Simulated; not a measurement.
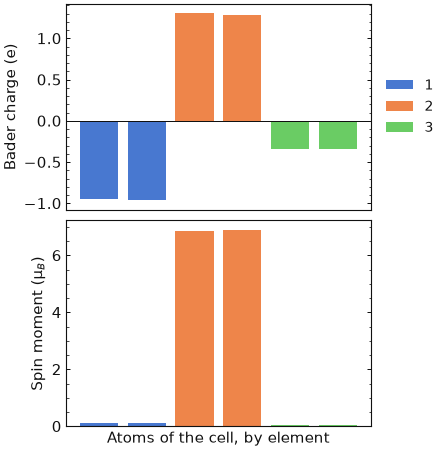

Bader charges of the atoms (positive: electrons lost), with their spin moments below.

System: EuSbAu, space group P1, 6 atoms in the cell, a distorted cell.

Method: DFT with PBE, PAW plane waves, spin-polarised, 5×5×2 k mesh, 420 eV cutoff, Fermi-Dirac smearing of 0.014 eV.

Question: Which number is which element?

Answer: 1 is Au; 2 is Eu; 3 is Sb. The Bader charges are Eu +1.30 e, Sb −0.34 e and Au −0.96 e.

The atoms aren't at rest in this cell (largest force 3.2 eV/Å), so the relaxed material can differ. The cell is at 12 GPa in this functional. Spin-orbit coupling is left out, which matters for Au and Eu.

Timing: the run behind this (6 atoms in its input) took 3.2 min (wall time) on one thread (processor not recorded). The program was a development build.
